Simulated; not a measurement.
**Run report: HfSiO4, band-structure calculation (part 1 of 2)**

- system: HfSiO4 (F-43m, 6 atoms in the cell)
- method: DFT HSE06, scalar-relativistic, plane waves, PAW, no spin polarisation (unnamed code)

The structure was made by a generator, so it may or may not be a known phase. Figures and captions count atoms from 1; the log counts them from 0 in places.

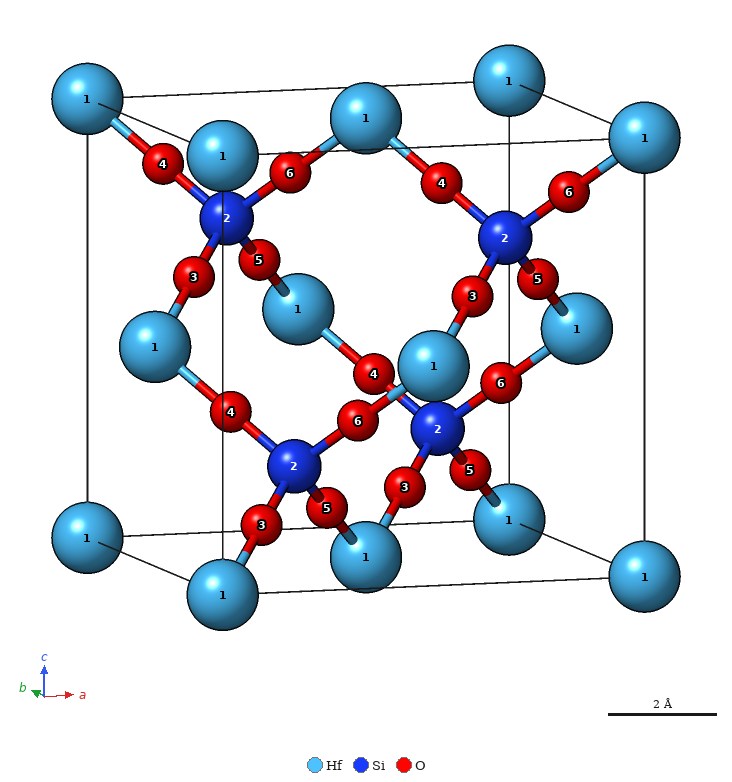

The structure as given in the input (ball-and-stick view of the cell 4 times as large as that of the calculation, set on its symmetry axes, seen slightly off an axis; atoms are numbered from 1 in the order of the input). Near neighbours in the crystal (not all of them lie inside the picture): Hf has 4 O at 1.94 Å; Si has 4 O at 1.63 Å; O has 1 Hf at 1.94 Å and 1 Si at 1.63 Å.

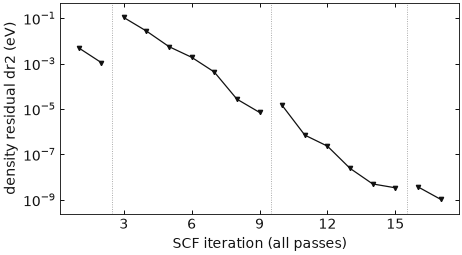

Convergence of the self-consistent field: density residual dr2 against the SCF iteration. The run starts with a semilocal functional; after that each stretch between dotted lines is one SCF of the hybrid functional between two exact rebuilds of the exchange operator by the outer loop. Early passes are stopped at a loose threshold. The passes take 2, 7, 6 and 2 iterations.

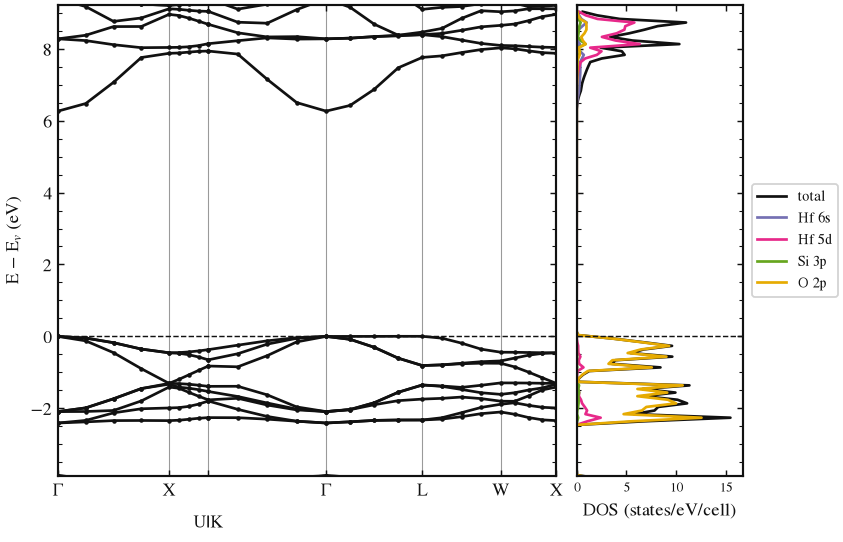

Band structure along Γ–X–U|K–Γ–L–W–X and density of states (projected on Löwdin-orthogonalised atomic shells), with energies from the valence-band top. There is a gap of 6.27 eV on this path, direct, at Γ.

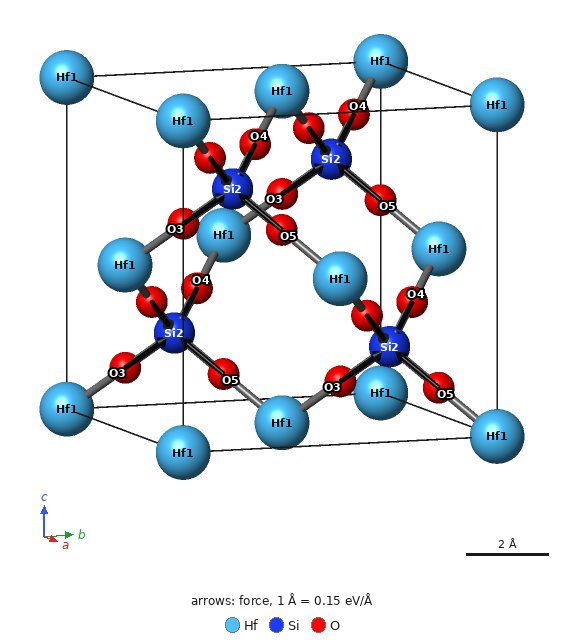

Forces on the atoms as black arrows (ball-and-stick view of the cell 4 times as large as that of the calculation, set on its symmetry axes, seen slightly off an axis; atoms are numbered from 1 in the order of the input). The largest act on all 4 O atoms (0.22 eV/Å). The geometry is not a stationary point of this energy.

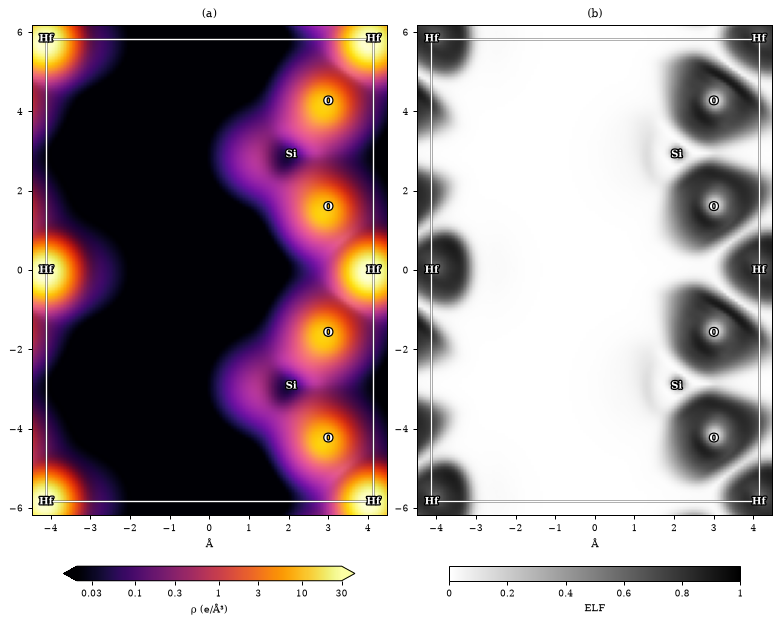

(a) valence pseudo-density; (b) ELF on the (101) plane of the conventional cell. Atoms in the plane: Hf, Si and O. Si–O (1.63 Å): ρ at the midpoint is about 1.2 e/Å³; the ELF peaks at about 0.85 between the atoms, which marks a polar covalent bond. Hf–O (1.94 Å): ρ at the midpoint is about 1.1 e/Å³; the ELF peaks at about 0.80 in the valence shell of O, 0.6 Å from its nucleus, and drops to about 0.20 between the two atoms. The density dies away to nearly zero in the voids. The strong features right at Hf lie inside the PAW spheres (semicore, d or f shells) and say nothing about bonding. The fields are those of the smooth PAW valence density.

The input and output of the run follow.

Input file:
```yaml
crystal:
  lattice:
    - [0.0, 4.1278531264, 4.1278531264]
    - [4.1278531264, 0.0, 4.1278531264]
    - [4.1278531264, 4.1278531264, 0.0]
  atoms:
    - { symbol: Hf, position: [0.0, 0.0, 0.0] }
    - { symbol: Si, position: [0.75, 0.75, 0.75] }
    - { symbol: O, position: [0.8641703972, 0.8641703972, 0.4074888084] }
    - { symbol: O, position: [0.8641703972, 0.4074888084, 0.8641703972] }
    - { symbol: O, position: [0.4074888084, 0.8641703972, 0.8641703972] }
    - { symbol: O, position: [0.8641703972, 0.8641703972, 0.8641703972] }
basis:
  ecutwfc: 420
kpoints:
  mp_grid: { grid: [4, 4, 4] }
  band_path:
    path:
      - [[0.0, 0.0, 0.0], [-0.5, -0.5, 0.0], [-0.375, -0.375, 0.25]]
      - [[-0.375, 0.0, 0.375], [0.0, 0.0, 0.0], [0.0, 0.0, 0.5], [-0.5, -0.25, 0.25], [-0.5, -0.5, 0.0]]
    npoints: 4
hamiltonian:
  xc: hse06
scf:
  occupations: { method: gaussian, width: 0.02 }
output:
  forces: true
  stress: true
  eigenvalues: true
  populations: true
  dos: { projected: true, de: 0.02 }
  bader: false
  write_density: true
  write_potential: true
  elf: true
  volumetric_format: npy
```

Launch command:
```bash
dft run input.yaml --threads 1 --pin off --max-ram 2560MiB --backend cpu --events-out ev --progress --plain --runs-dir out
```

The program's output:
```
Warning: output.stress: scf.convergence.dr2_threshold = 1e-7 eV (the SCF's general default) is looser than the 6e-10 eV advised for a printed stress (1e-10 eV for each atom of the cell: 6). What an SCF threshold leaves in a stress goes as its square root, and in the free energy as the threshold itself, and one threshold admits the most on a small cell: of the crystals measured, under no hybrid functional and no lock of the moments, on runs that ended without the residual-converged pass, on stresses that held no estimate of that error, the worst erred by over 100 MPa in a component at 1e-7 eV an atom and by under 5 at 1e-10. Set scf.convergence.dr2_threshold to 6e-10 eV or tighter. The threshold is an SCF's pass mark: one that does not reach it within its budget of iterations ends unconverged, or closes short of it on a stop that the run arms, and scf.convergence.dr2_threshold's page says what that costs each kind of run
Warning: output.stress: scf.exx.energy_threshold = 1e-6 eV is looser than the 6e-8 eV advised for a stress under a hybrid functional (1e-8 eV for each atom of the cell: 6). Every SCF of the exchange loop can meet its threshold on dr2 while the loop round them stops early: no threshold on dr2 bounds what that leaves in the stress. Set scf.exx.energy_threshold to 6e-8 eV or tighter. The threshold is the loop's pass mark: a loop that does not reach it within its budget of cycles ends unconverged, and scf.exx.energy_threshold's page has the law
Engine: dft, x86_64-unknown-linux-gnu
Pseudopotentials: kind: paw
Pseudopotential: Hf, paw, valence charge 26, recommended cutoff 420 eV (normal), Hf.paw
Pseudopotential: Si, paw, valence charge 4, recommended cutoff 420 eV (normal), Si.paw
Pseudopotential: O, paw, valence charge 6, recommended cutoff 420 eV (normal), O.paw
Functional definition: HSE06
  parameter a = 0.25
  parameter omega = 0.11/bohr
  exchange = pbe_x - a*pbe_x_sr(omega) + a*exact_x_sr(omega)
  correlation = pbe_c
Crystal: 6 atoms, lattice volume = 140.670 Å³
Basis set: ecut = 420 eV, 2733 PW (Γ), exchange–correlation on 80×80×80 points (8 copies of the dense FFT grid, shifted against one another)
Bands: 33, of which v1, the nominal top of the filled ones, is band 27 counted from 1 (26 counted from 0)
Symmetry: 24 space group operations
Space group: F-43m (ITA 216), of the structure as read, at distance tolerance 5.2e-5 Å
k-points: 8 of 64 (time reversal used)
Non-local potential: Hf, projectors of the file, l = 0: 3, l = 1: 2, l = 2: 2, l = 3: 3
Non-local potential: Si, projectors of the file, l = 0: 2, l = 1: 2, l = 2: 2
Non-local potential: O, projectors of the file, l = 0: 2, l = 1: 2, l = 2: 1
PAW form: soft (Blöchl's): semilocal exchange-correlation on the pseudo side does not see the compensation charge
PAW frozen core: Hf, regenerated for the run's functional, and the local potential with it (the file was generated under x = pbe(κ = 0.804, μ = 0.2195149727645171), c = pbe(β = 0.06672455060314922))
PAW frozen core: Si, regenerated for the run's functional, and the local potential with it (the file was generated under x = pbe(κ = 0.804, μ = 0.2195149727645171), c = pbe(β = 0.06672455060314922))
PAW frozen core: O, regenerated for the run's functional, and the local potential with it (the file was generated under x = pbe(κ = 0.804, μ = 0.2195149727645171), c = pbe(β = 0.06672455060314922))
PAW one-centre angular grid: Hf, 590 points (default); XC on 64 Gauss nodes
PAW one-centre angular grid: Si, 110 points (default); XC on 64 Gauss nodes
PAW one-centre angular grid: O, 110 points (default); XC on 96 Gauss nodes
Initial density: superposition of atomic densities (neutral atoms: chi_scale 0, normalization atom), corrected by the library's trained network
Initial wavefunctions: pseudopotential atomic-orbital guess
Functional: x = pbe(κ = 0.804, μ = 0.2195149727645171), c = pbe(β = 0.06672455060314922), warm-up for x = pbe(κ = 0.804, μ = 0.2195149727645171) + 0.25 (exact − pbe) at short range (hse, ω = 0.20786987370883472 Å⁻¹), c = pbe(β = 0.06672455060314922); HSE06 as pw.x's `hse` composes it (authors' and Libxc's form: `xc: wpbeh`)
SCF iter   1: F=—  HF=-18635.211484 eV  |F-HF|=—  |Δ(HF+E_count)|=         —  Δρ=1.67e-3  dr2=5.00e-3  ethr=1.77e-3  ⟨swp⟩=7.8  Hψ=1186  notcnv=0
preconditioner: auto → none  [insulator: Δε(μ)=4.736 eV  Ē_g=16.497 eV  σ=0.020 eV  W_gap=1.00  n_scr=26 (ndim 8)  ℏωp=22.6 eV  f_vac=0.440  D(μ)=0.00/eV (n_scr^D=0)]
SCF iter   2: F=-18635.214047 eV  HF=-18635.214235 eV  |F-HF|=1.88e-4  |Δ(HF+E_count)|=   2.75e-3  Δρ=8.23e-4  dr2=1.12e-3  ethr=9.27e-6  ⟨swp⟩=6.4  Hψ=912  notcnv=0
SCF 1 stopped early in 2 iterations: F = -18635.214047 eV  dr2 = 1.12e-3
  greatest PAW one-centre occupation: 0.999 electrons in one spin orbital (limit 2), on the Hf atom at site 0 (counted from 0), in its partial waves of l = 0
Initial density: handed on by an earlier stage of this run
Initial wavefunctions: those handed on with the density
Functional: x = pbe(κ = 0.804, μ = 0.2195149727645171) + 0.25 (exact − pbe) at short range (hse, ω = 0.20786987370883472 Å⁻¹), c = pbe(β = 0.06672455060314922); HSE06 as pw.x's `hse` composes it (authors' and Libxc's form: `xc: wpbeh`)
Exchange kernel: α = 0.2500, screened, ω = 0.2079 Å⁻¹, Wigner–Seitz truncation, v(0) = 1046.4910 eV·Å³, q-mesh 4×4×4, nearest image of the exchange supercell L = 23.35 Å, pair-density grid 24×24×24, without the augmentation charges, whose exchange is taken in its separable form by FFT convolution over the k-point mesh (sized by the pseudopotential files, 32×32×32 at the most), smooth part of the exact exchange by density-matrix convolution
Frozen-core exchange: fock
```

The HSE06 single point behind this (6 atoms in its input) took 10 min of wall time on one thread of Intel Xeon at 2.7 GHz, with a peak memory of 1.9 GiB. The host was shared with other jobs. The unnamed code was a development build.
